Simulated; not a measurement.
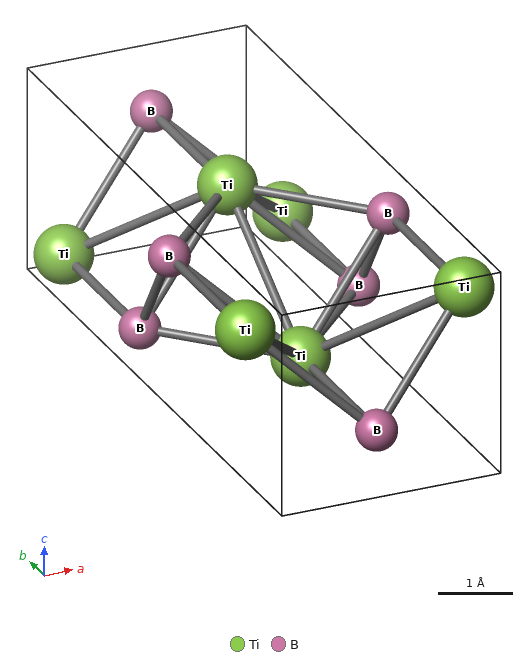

Normal modes of a crystal of TiB (a generated structure), space group Cmcm (No. 63), at the zone centre. The picture is a ball-and-stick view of the conventional cell (2 times the calculation's cell), seen from a free direction. Lengths and directions refer to the drawn axes.

Method: DFT PBE, scalar-relativistic, plane waves, PAW. Settings: plane-wave cutoff 420 eV; k-point mesh 16 × 16 × 16; occupations fermi dirac; smearing width 0.15 eV; no spin polarisation.

The frequencies depend somewhat on the k-mesh and the smearing.

### Which optical modes does it have, at what frequencies, and is it stable there?

The calculation's cell holds 4 atoms, so there are 9 optical modes, in 9 levels. The optical modes span 2B₃g + 2B₁g + 2A_g + B₂u + B₁u + B₃u. No level is unstable.

```tsv
level	symmetry	frequency (cm⁻¹)	activity
1	B₃g	302	Raman-active
2	B₁g	306	Raman-active
3	A_g	317	Raman-active
4	B₂u	471	infrared-active
5	B₁u	485	infrared-active
6	B₃u	531	infrared-active
7	B₁g	558	Raman-active
8	A_g	631	Raman-active
9	B₃g	743	Raman-active
```

In this calculation the crystal has no gap, so free carriers would screen its infrared response.

The modes drawn as arrows, 6 of the levels:

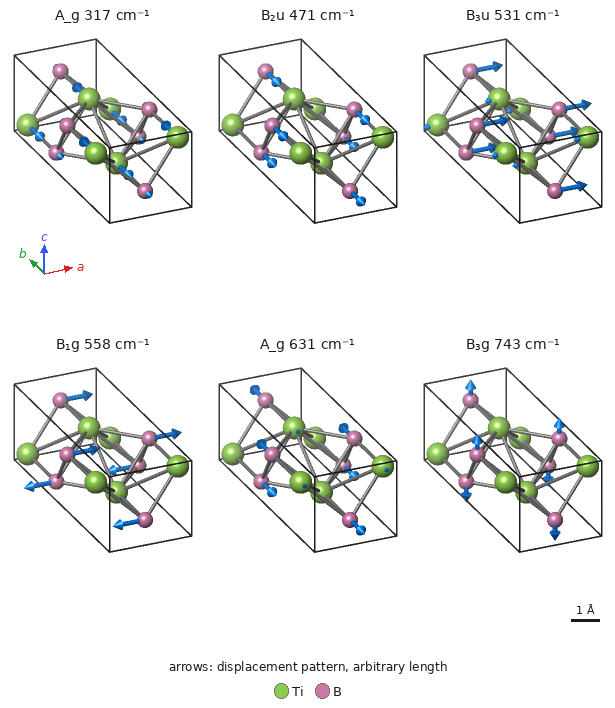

The PBE phonon run behind this took 5.8 min (wall time) on one thread of Intel Xeon Platinum 8259CL (Skylake/Cascade Lake), with a peak memory of 2.2 GiB. Command: `dft run input.yaml --threads 1 --pin off --max-ram 3072MiB --backend cpu --events-out ev --progress --plain --runs-dir out`. The host was shared with other jobs. The program was a development build.
